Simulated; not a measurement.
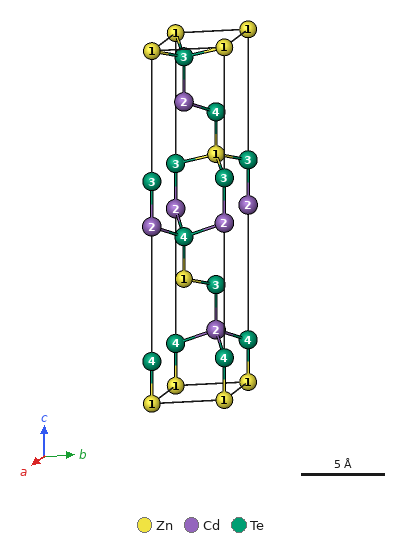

**Figure 1.** The input geometry (ball-and-stick view of the cell 3 times as large as that of the calculation, set on its symmetry axes, seen slightly off an axis; atoms are numbered from 1 in the order of the input). An atom can appear more than once, as a periodic image. Near neighbours in the periodic cell (some may lie outside the picture): Zn has 4 Te at 2.64 to 2.70 Å; Cd has 4 Te at 2.80 to 2.83 Å; Te has 1 Cd at 2.83 Å and 3 Zn at 2.70 Å; Te has 3 Cd at 2.80 Å and 1 Zn at 2.64 Å.

## Single-point calculation of ZnCdTe2

ZnCdTe2 (R3m, 4 atoms in the cell), computed with independent-particle optics of PBE with spin-orbit coupling bands, plane waves, PAW.

The structure was built on a prototype by a generator; it need not be a known phase. The geometry comes from this level: r2SCAN. Figures and captions count atoms from 1; the log counts them from 0 in places.

What the program printed
```
basis.fft_grid_basis auto: the FFT boxes are laid along the combinations [[1, 0, -1], [0, 1, -1], [0, 0, 1]] of the cell's own vectors, 4.471, 4.471 and 7.797 Å long. The dense box has 30×30×54 points. Along the cell's own vectors, as sized, it would have 54×54×54, 3.24 times as many. Of the 6 symmetry operations that the crystal satisfies within crystal.symmetry.tolerance (time reversal apart; of a slab, those that keep its plane) the dense box along the cell's own vectors carries 6, and the one as laid loses 4 of those. basis.fft_grid_basis: typed keeps the cell's own vectors: state it where this run's energies or levels are differenced outside the engine with another run's, or held beside a run that keeps those vectors.
scf.n_extra_bands = 32 over 64 filled bands (N_el = 64.0): the run solves 96 bands
Engine: dft, x86_64-unknown-linux-gnu
Pseudopotentials: kind: paw_fr
Pseudopotential: Zn, paw_fr, valence charge 12, recommended cutoff 420 eV (normal), Zn.paw#standard-fr
Pseudopotential: Cd, paw_fr, valence charge 20, recommended cutoff 420 eV (normal), Cd.paw#standard-fr
Pseudopotential: Te, paw_fr, valence charge 16, recommended cutoff 420 eV (normal), Te.paw#standard-fr
Functional definition: PBE
  parameter kappa = 0.804
  parameter beta = 0.06672455060314922
  exchange = pbe_x(kappa = kappa, mu = beta*pi^2/3)
  correlation = pbe_c(beta = beta)
non-collinear run that drives no moment, with spin-orbit: no starting moment large enough to seed its density (crystal.atoms[].spin), no starting occupations that ask for one, no magnetisation constraint and no magnetic field, so the semilocal B_xc is pinned to zero
Crystal: 4 atoms, lattice volume = 127.375 Å³
Basis set: ecut = 420 eV, 2473 PW (Γ), FFT grids on a1−a3, a2−a3, a3
Bands: 96, of which v1, the nominal top of the filled ones, is band 64 counted from 1 (63 counted from 0)
Symmetry: 6 space group operations + 6 with time reversal
Magnetic group: BNS 160.66 (UNI 1296), of the structure as read, at distance tolerance 5.0e-5 Å
k-points: 13 of 64 (time reversal used)
Projection manifold: j_resolved (fully-relativistic pseudo-atomic orbitals)
Non-local potential: Zn, projectors of the file, l = 0: 2, l = 1: 4, l = 2: 6, l = 3: 2
Non-local potential: Cd, projectors of the file, l = 0: 3, l = 1: 4, l = 2: 4, l = 3: 2
Non-local potential: Te, projectors of the file, l = 0: 2, l = 1: 4, l = 2: 4, l = 3: 4
PAW form: soft (Blöchl's): semilocal exchange-correlation on the pseudo side does not see the compensation charge
PAW one-centre angular grid: Zn, 590 points (default); XC on 64 Gauss nodes
PAW one-centre angular grid: Cd, 590 points (default); XC on 64 Gauss nodes
PAW one-centre angular grid: Te, 590 points (default); XC on 64 Gauss nodes
Initial density: superposition of atomic densities (chi_scale 0.1, normalization cell, long waves kept (reshape's long-wave potential 0.04 eV rms))
Initial wavefunctions: pseudopotential atomic-orbital guess
Functional: x = pbe(κ = 0.804, μ = 0.2195149727645171), c = pbe(β = 0.06672455060314922)
SCF iter   1: F=—  HF=-25543.391747 eV  |F-HF|=—  |Δ(HF+E_count)|=         —  Δρ=2.48e-2  dr2=5.60e-1  dr2_m=0.00e0 (ungated)  ethr=3.10e-3  |M|=0.00e0 ∫|m|=0.00e0 μB  |m|>n=0.0e0 m-floor=0.0e0 τ_xc=0.0e0  β_m=0.30  ⟨swp⟩=7.9  Hψ=6616  notcnv=0  defer=158
preconditioner: auto → Resta (q_TF=auto, 2.433 Å⁻¹)  ε∞=3.0  [insulator: Δε(μ)=0.496 eV  Ē_g=13.928 eV  σ=0.020 eV  W_gap=1.00  n_scr=28 (ndim 8)  ℏωp=19.7 eV  f_vac=0.115  D(μ)=0.00/eV (n_scr^D=0)  ε∞_Penn≈3.0]
spin=Noncollinear: Resta preconditioning applied to the charge; magnetization (m_x, m_y, m_z) channels mix plain (no charge-response kernel on spin).
SCF iter   2: F=—  HF=-25543.307420 eV  |F-HF|=—  |Δ(HF+E_count)|=   8.43e-2  Δρ=1.59e-2  dr2=2.41e-1  dr2_m=0.00e0 (ungated)  ethr=8.75e-4  |M|=0.00e0 ∫|m|=0.00e0 μB  |m|>n=0.0e0 m-floor=0.0e0 τ_xc=0.0e0  β_m=0.55  ⟨swp⟩=2.0  Hψ=1509  notcnv=0  defer=345
SCF iter   3: F=—  HF=-25543.278567 eV  |F-HF|=—  |Δ(HF+E_count)|=   2.89e-2  Δρ=4.78e-3  dr2=2.19e-2  dr2_m=0.00e0 (ungated)  ethr=3.76e-4  |M|=0.00e0 ∫|m|=0.00e0 μB  |m|>n=0.0e0 m-floor=0.0e0 τ_xc=0.0e0  β_m=0.63  ⟨swp⟩=2.0  Hψ=1388  notcnv=0  defer=346
SCF iter   4: F=—  HF=-25543.280266 eV  |F-HF|=—  |Δ(HF+E_count)|=   1.70e-3  Δρ=2.46e-3  dr2=5.55e-3  dr2_m=0.00e0 (ungated)  ethr=3.42e-5  |M|=0.00e0 ∫|m|=0.00e0 μB  |m|>n=0.0e0 m-floor=0.0e0 τ_xc=0.0e0  β_m=0.54  ⟨swp⟩=2.2  Hψ=1728  notcnv=0  defer=342
SCF iter   5: F=—  HF=-25543.278832 eV  |F-HF|=—  |Δ(HF+E_count)|=   1.43e-3  Δρ=5.29e-4  dr2=4.64e-4  dr2_m=0.00e0 (ungated)  ethr=8.67e-6  |M|=0.00e0 ∫|m|=0.00e0 μB  |m|>n=0.0e0 m-floor=0.0e0 τ_xc=0.0e0  β_m=0.68  ⟨swp⟩=2.0  Hψ=1346  notcnv=0  defer=342
SCF iter   6: F=—  HF=-25543.279344 eV  |F-HF|=—  |Δ(HF+E_count)|=   5.12e-4  Δρ=2.32e-4  dr2=9.55e-5  dr2_m=0.00e0 (ungated)  ethr=7.26e-7  |M|=0.00e0 ∫|m|=0.00e0 μB  |m|>n=0.0e0 m-floor=0.0e0 τ_xc=0.0e0  β_m=0.83  ⟨swp⟩=2.0  Hψ=1398  notcnv=0  defer=342
SCF iter   7: F=—  HF=-25543.279515 eV  |F-HF|=—  |Δ(HF+E_count)|=   1.70e-4  Δρ=5.62e-5  dr2=6.00e-6  dr2_m=0.00e0 (ungated)  ethr=1.49e-7  |M|=0.00e0 ∫|m|=0.00e0 μB  |m|>n=0.0e0 m-floor=0.0e0 τ_xc=0.0e0  β_m=0.91  ⟨swp⟩=2.0  Hψ=1386  notcnv=0  defer=342
SCF iter   8: F=—  HF=-25543.279561 eV  |F-HF|=—  |Δ(HF+E_count)|=   4.68e-5  Δρ=1.67e-5  dr2=5.02e-7  dr2_m=0.00e0 (ungated)  ethr=9.38e-9  |M|=0.00e0 ∫|m|=0.00e0 μB  |m|>n=0.0e0 m-floor=0.0e0 τ_xc=0.0e0  β_m=0.85  ⟨swp⟩=2.0  Hψ=1374  notcnv=0  defer=342
SCF iter   9: F=—  HF=-25543.279562 eV  |F-HF|=—  |Δ(HF+E_count)|=   3.95e-7  Δρ=6.96e-6  dr2=5.02e-8  dr2_m=0.00e0 (ungated)  ethr=7.84e-10  |M|=0.00e0 ∫|m|=0.00e0 μB  |m|>n=0.0e0 m-floor=0.0e0 τ_xc=0.0e0  β_m=0.92  ⟨swp⟩=2.0  Hψ=1634  notcnv=0  defer=342
SCF iter  10: F=—  HF=-25543.279562 eV  |F-HF|=—  |Δ(HF+E_count)|=   1.36e-7  Δρ=1.30e-6  dr2=3.28e-9  dr2_m=0.00e0 (ungated)  ethr=7.85e-11  |M|=0.00e0 ∫|m|=0.00e0 μB  |m|>n=0.0e0 m-floor=0.0e0 τ_xc=0.0e0  β_m=0.88  ⟨swp⟩=2.0  Hψ=1372  notcnv=0  defer=342
SCF iter  11: F=—  HF=-25543.279562 eV  |F-HF|=—  |Δ(HF+E_count)|=   6.09e-9  Δρ=6.47e-7  dr2=7.68e-10  dr2_m=0.00e0 (ungated)  ethr=5.13e-12  |M|=0.00e0 ∫|m|=0.00e0 μB  |m|>n=0.0e0 m-floor=0.0e0 τ_xc=0.0e0  β_m=0.86  ⟨swp⟩=2.0  Hψ=1634  notcnv=0  defer=342
SCF iter  12: F=—  HF=-25543.279562 eV  |F-HF|=—  |Δ(HF+E_count)|=  9.02e-10  Δρ=2.91e-7  dr2=1.32e-10  dr2_m=0.00e0 (ungated)  ethr=1.20e-12  |M|=0.00e0 ∫|m|=0.00e0 μB  |m|>n=0.0e0 m-floor=0.0e0 τ_xc=0.0e0  β_m=0.93  ⟨swp⟩=2.0  Hψ=1712  notcnv=0  defer=342
SCF iter  13: F=-25543.279562 eV  HF=-25543.279562 eV  |F-HF|=2.18e-11  |Δ(HF+E_count)|=  2.29e-10  Δρ=7.22e-8  dr2=9.65e-12  dr2_m=0.00e0 (ungated)  ethr=1.00e-12  |M|=0.00e0 ∫|m|=0.00e0 μB  |m|>n=0.0e0 m-floor=0.0e0 τ_xc=0.0e0  ⟨swp⟩=9.8  Hψ=6491  notcnv=0
SCF 1 converged in 13 iterations: F = -25543.279562 eV  dr2 = 9.65e-12
  greatest PAW one-centre occupation: 1.000 electrons in one spin orbital (limit 2), on the Cd atom at site 1 (counted from 0), in its partial waves of l = 0
```

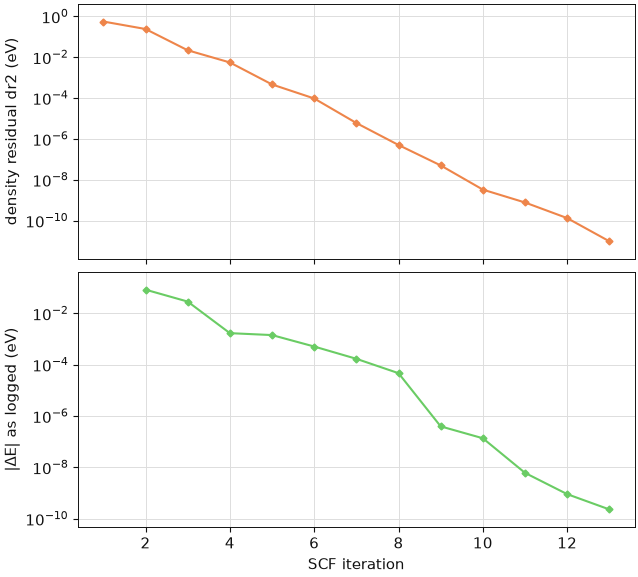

**Figure 2.** Convergence of the self-consistent field: density residual dr2 and size of the energy change against the SCF iteration. The residual falls at every step.

```
Optics k sum: 0 of 13 k-points
Optics k sum: 1 of 13 k-points
Optics k sum: 2 of 13 k-points
Optics k sum: 3 of 13 k-points
Optics k sum: 4 of 13 k-points
Optics k sum: 5 of 13 k-points
Optics k sum: 6 of 13 k-points
Optics k sum: 7 of 13 k-points
Optics k sum: 8 of 13 k-points
Optics k sum: 9 of 13 k-points
Optics k sum: 10 of 13 k-points
Optics k sum: 11 of 13 k-points
Optics k sum: 12 of 13 k-points
Optics k sum: 13 of 13 k-points
Optics k sum: 0 of 13 k-points
Optics k sum: 1 of 13 k-points
Optics k sum: 2 of 13 k-points
Optics k sum: 3 of 13 k-points
Optics k sum: 4 of 13 k-points
Optics k sum: 5 of 13 k-points
Optics k sum: 6 of 13 k-points
Optics k sum: 7 of 13 k-points
Optics k sum: 8 of 13 k-points
Optics k sum: 9 of 13 k-points
Optics k sum: 10 of 13 k-points
Optics k sum: 11 of 13 k-points
Optics k sum: 12 of 13 k-points
Optics k sum: 13 of 13 k-points
Optics k sum: 0 of 13 k-points
Optics k sum: 1 of 13 k-points
Optics k sum: 2 of 13 k-points
Optics k sum: 3 of 13 k-points
Optics k sum: 4 of 13 k-points
Optics k sum: 5 of 13 k-points
Optics k sum: 6 of 13 k-points
Optics k sum: 7 of 13 k-points
Optics k sum: 8 of 13 k-points
Optics k sum: 9 of 13 k-points
Optics k sum: 10 of 13 k-points
Optics k sum: 11 of 13 k-points
Optics k sum: 12 of 13 k-points
Optics k sum: 13 of 13 k-points
SCF converged after 13 iterations
Magnetization: |M| = 0.0000 μB,  M = (+0.0000, +0.0000, +0.0000) μB
Absolute magnetization: 0.0000 μB (∫|m|)
  site 0: m = (+0.0000, +0.0000, +0.0000) μB, |m| = 0.0000 μB  (R = 1.09 Å)
  site 1: m = (+0.0000, +0.0000, +0.0000) μB, |m| = 0.0000 μB  (R = 1.15 Å)
  site 2: m = (+0.0000, +0.0000, +0.0000) μB, |m| = 0.0000 μB  (R = 1.12 Å)
  site 3: m = (+0.0000, +0.0000, +0.0000) μB, |m| = 0.0000 μB  (R = 1.09 Å)
Free energy (F): -25543.279562 eV
Harris-Foulkes:  -25543.279562 eV  (|F-HF|=2.18e-11)
Internal energy: -25543.279562 eV  (E = F + TS)
E sigma→0 (E₀):  -25543.279562 eV
Entropy (-TS):   -0.000000 eV (-0.000 meV/atom)
Fermi energy:    7.560848 eV
--- Per-component energies (eV) ---
  E_band       = -1073.727035
  E_kinetic    = 997.414053
  E_local      = -8862.961557  (includes V_loc(G=0)·N_el)
  E_nonlocal   = 26.424903
  E_hartree    = 4472.590744
  E_xc         = -562.288008
  E_vxc        = -481.426212  (∫ρ·V_xc dr)
  E_paw        = -15244.639447  (= ΣΔE_a)
  E_vpaw       = -1698.359007  (= ΣTr[D̂ρ^β])
  E_aug_tail   = -0.000721  (compensation charges beyond the density's cutoff)
  E_ewald      = -6369.819528
  E_smearing   = -0.000000  (= −TS)
  E_closure    = 0.000000  (closes the sum)
  Σ components = -25543.279562   (vs F -25543.279562, Δ=0.00e0)
--- Band table (eV; the first three rows and the last of 13) ---
  k-point 0: bands = ["-95.0719", "-95.0719", "-60.1837", "-60.1837", "-54.3632", "-54.3632", "-54.3631", "-54.3631", "-29.9966", "-29.9966", "-29.9953", "-29.9953", "-29.7912", "-29.7912", "-29.7724", "-29.7724", "-28.5347", "-28.5347", "-28.5303", "-28.5303", "-28.5299", "-28.5299", "-28.3305", "-28.3305", "-28.3191", "-28.3191", "-28.3047", "-28.3047", "-4.3406", "-4.3406", "-3.7062", "-3.7062", "-1.5538", "-1.5538", "-1.4446", "-1.4446", "-0.9298", "-0.9298", "-0.7927", "-0.7927", "-0.7520", "-0.7520", "0.0549", "0.0549", "0.1472", "0.1472", "0.3704", "0.3704", "0.4840", "0.4840", "0.5171", "0.5171", "2.2795", "2.2795", "5.8577", "5.8577", "6.3860", "6.3860", "6.4335", "6.4335", "7.2242", "7.2242", "7.3424", "7.3424", "7.7792", "7.7792", "8.9023", "8.9023", "11.3360", "11.3360", "11.5258", "11.5258", "11.5446", "11.5446", "12.1815", "12.1815", "12.3253", "12.3253", "14.2195", "14.2195", "14.3770", "14.3770", "16.0005", "16.0005", "16.5373", "16.5373", "16.5401", "16.5401", "17.2178", "17.2178", "17.2768", "17.2768", "17.3055", "17.3055", "17.5025", "17.5025"]
  k-point 1: bands = ["-95.0719", "-95.0719", "-60.1837", "-60.1837", "-54.3632", "-54.3632", "-54.3632", "-54.3632", "-29.9966", "-29.9966", "-29.9951", "-29.9951", "-29.7912", "-29.7912", "-29.7723", "-29.7723", "-28.5346", "-28.5345", "-28.5302", "-28.5301", "-28.5299", "-28.5299", "-28.3304", "-28.3304", "-28.3192", "-28.3192", "-28.3045", "-28.3045", "-4.0726", "-4.0700", "-3.6219", "-3.6081", "-1.5149", "-1.4981", "-1.4592", "-1.3360", "-0.8990", "-0.8632", "-0.7848", "-0.7731", "-0.7220", "-0.6890", "0.0792", "0.0935", "0.1136", "0.2045", "0.3782", "0.4180", "0.4729", "0.4822", "0.5277", "0.5587", "2.4671", "2.6581", "4.1551", "4.3864", "4.6177", "4.7229", "5.6674", "5.7212", "6.0599", "6.1574", "6.5149", "6.5321", "9.4408", "9.5463", "10.0906", "10.1669", "10.9414", "10.9788", "12.0026", "12.1845", "12.5964", "12.5968", "12.6466", "12.6876", "13.4501", "13.4563", "13.8742", "13.9577", "14.6039", "14.6086", "15.0654", "15.1957", "16.0031", "16.0107", "16.3277", "16.3334", "16.6267", "16.6335", "17.7258", "17.7482", "18.3254", "18.3340", "19.1891", "19.1902"]
  k-point 2: bands = ["-95.0719", "-95.0719", "-60.1837", "-60.1837", "-54.3632", "-54.3632", "-54.3632", "-54.3632", "-29.9966", "-29.9966", "-29.9950", "-29.9950", "-29.7912", "-29.7912", "-29.7722", "-29.7722", "-28.5344", "-28.5344", "-28.5301", "-28.5301", "-28.5297", "-28.5297", "-28.3302", "-28.3302", "-28.3192", "-28.3192", "-28.3043", "-28.3043", "-3.6937", "-3.6937", "-3.6006", "-3.6006", "-1.4949", "-1.4949", "-1.3010", "-1.3010", "-0.8613", "-0.8613", "-0.7431", "-0.7431", "-0.5715", "-0.5715", "0.1069", "0.1069", "0.2022", "0.2022", "0.4234", "0.4234", "0.5017", "0.5017", "0.5864", "0.5864", "2.4458", "2.4458", "2.9648", "2.9648", "4.5800", "4.5800", "4.8564", "4.8564", "5.3990", "5.3990", "5.8251", "5.8251", "9.5599", "9.5599", "10.2507", "10.2507", "11.3789", "11.3789", "11.7170", "11.7170", "12.8824", "12.8824", "13.4548", "13.4548", "13.7070", "13.7070", "13.8815", "13.8815", "16.0716", "16.0716", "16.5623", "16.5623", "17.5947", "17.5947", "18.0170", "18.0170", "18.0944", "18.0944", "18.2116", "18.2116", "18.3961", "18.3961", "19.2230", "19.2230"]
  k-point 12: bands = ["-95.0719", "-95.0719", "-60.1837", "-60.1837", "-54.3632", "-54.3632", "-54.3631", "-54.3631", "-29.9966", "-29.9966", "-29.9953", "-29.9953", "-29.7912", "-29.7912", "-29.7724", "-29.7724", "-28.5347", "-28.5347", "-28.5303", "-28.5303", "-28.5300", "-28.5300", "-28.3305", "-28.3305", "-28.3191", "-28.3191", "-28.3047", "-28.3047", "-4.1695", "-4.1695", "-3.9013", "-3.9013", "-1.5537", "-1.5537", "-1.4828", "-1.4828", "-0.9502", "-0.9502", "-0.7914", "-0.7914", "-0.7907", "-0.7907", "0.0532", "0.0532", "0.1022", "0.1022", "0.3433", "0.3433", "0.4630", "0.4630", "0.4828", "0.4828", "3.9415", "3.9415", "4.1673", "4.1673", "6.0755", "6.0755", "6.4855", "6.4855", "6.5852", "6.5852", "7.0405", "7.0405", "8.5847", "8.5847", "9.4865", "9.4865", "11.7816", "11.7816", "11.8809", "11.8809", "11.9423", "11.9423", "12.3182", "12.3182", "12.5554", "12.5554", "13.1491", "13.1491", "15.2089", "15.2089", "15.5022", "15.5022", "15.5374", "15.5374", "15.5769", "15.5769", "15.6357", "15.6357", "15.6589", "15.6589", "17.5128", "17.5128", "18.0843", "18.0843"]
```

File optics_head.txt
```
# E[eV]	eps2_xx	eps2_yy	eps2_zz	eps2_xy	eps2_xz	eps2_yz	eps1_xx	eps1_yy	eps1_zz	eps1_xy	eps1_xz	eps1_yz	loss_summed_bands_xx	loss_summed_bands_yy	loss_summed_bands_zz
# format = dft-optics/6
# eps_inf(xx yy zz) = 9.704610 9.704610 9.752500
# eps_inf_bands = summed_by_request
# eps_inf_summed_bands(xx yy zz) = 9.704610 9.704610 9.752500
# k_sum = mesh_cells
# eps2_relative_error = 0.0036
# eps_inf_relative_error = 0.0057
# f_sum_n_eff(xx yy zz) = 19.278740 19.278740 19.316990 of n_electrons = 64.000000
# f_sum_n_eff_momentum_only(xx yy zz) = 13.837501 13.837501 13.848744
# loss_f_sum_n_eff(xx yy zz) = 19.279498 19.279498 19.315739
# perfect_screening_sum(xx yy zz) = 0.896956 0.896956 0.897462
# perfect_screening_sum_on_rows(xx yy zz) = 0.896956 0.896956 0.897462
# the maxima of the summed bands' own loss function (the loss_summed_bands columns) are measured between the rows too: peak_sampling_summed_bands says what part of their heights the rows count for, and missed_extrema_summed_bands lists those of which they count for under four fifths, the half width
# peak_sampling_summed_bands_xx(least_part_sampled least_sampled_at_ev n_extrema n_missed) = 9.986209e-1 5.417765882811751 7 0
# peak_sampling_summed_bands_yy(least_part_sampled least_sampled_at_ev n_extrema n_missed) = 9.986209e-1 5.417765882811751 7 0
# peak_sampling_summed_bands_zz(least_part_sampled least_sampled_at_ev n_extrema n_missed) = 9.983142e-1 5.37174959164781 4 0
# n_bands = 96
# the loss_summed_bands columns' heights are not shown to be converged in n_bands (the SCF's count)
# valid_up_to_ev = 9.795726
# loss_band_truncation_warned_of = loss_summed_bands_xx loss_summed_bands_yy loss_summed_bands_zz
# least_direct_gap_ev = 4.368308e-1 at k(fractional) = 0.000000 0.000000 0.000000, k_point = 0, channel = 0, bands = 63 64 (counted from 0)
# evaluated_top_ev = 116.250000
# all_electron_strengths = true
```

This output came from the following input.

The input
```yaml
crystal:
  lattice:
    - [2.2356527949, 1.290754743, 7.3567496965]
    - [-2.2356527949, 1.290754743, 7.3567496965]
    - [0.0, -2.5815094859, 7.3567496965]
  atoms:
    - { symbol: Zn, position: [1.0004832515, 0.0004832515, 0.0004832515] }
    - { symbol: Cd, position: [0.4984410947, 0.4984410947, 0.4984410947] }
    - { symbol: Te, position: [0.3704251552, 0.3704251552, 0.3704251552] }
    - { symbol: Te, position: [0.8806504986, 0.8806504986, 0.8806504986] }
kpoints:
  mp_grid: { grid: [4, 4, 4] }
hamiltonian:
  xc: pbe
scf:
  occupations: { method: fermi_dirac, width: 0.02 }
  n_extra_bands: 32
magnetization:
  noncollinear: true
  spin_orbit: true
output:
  optics: { e_range: [0, 12], de: 0.05, sigma: 0.1, bands: scf }
```

Launch command:
```bash
dft run input.yaml --threads 4 --pin off --max-ram 3686MiB --backend cpu --events-out ev --progress --plain --runs-dir out
```

Summary

```json
{"quantity": "outcome", "value": "converged"}
{"quantity": "space group (tolerance 0.01 Å)", "value": "R3m (160)"}
{"quantity": "electrons treated", "value": "64"}
{"quantity": "free energy", "value": "−25543.2796 eV"}
{"quantity": "Fermi energy", "value": "7.561 eV"}
{"quantity": "band gap", "value": "0.44 eV"}
{"quantity": "net moment of the cell", "value": "0.00 μB"}
{"quantity": "integrated absolute moment", "value": "0.00 μB"}
{"quantity": "hardware", "value": "4 threads of Intel Xeon (Sapphire Rapids), 16 GiB of memory available, shared host"}
{"quantity": "wall time", "value": "5.8 min (CPU time 12 min)"}
{"quantity": "peak memory", "value": "1.6 GiB"}
```
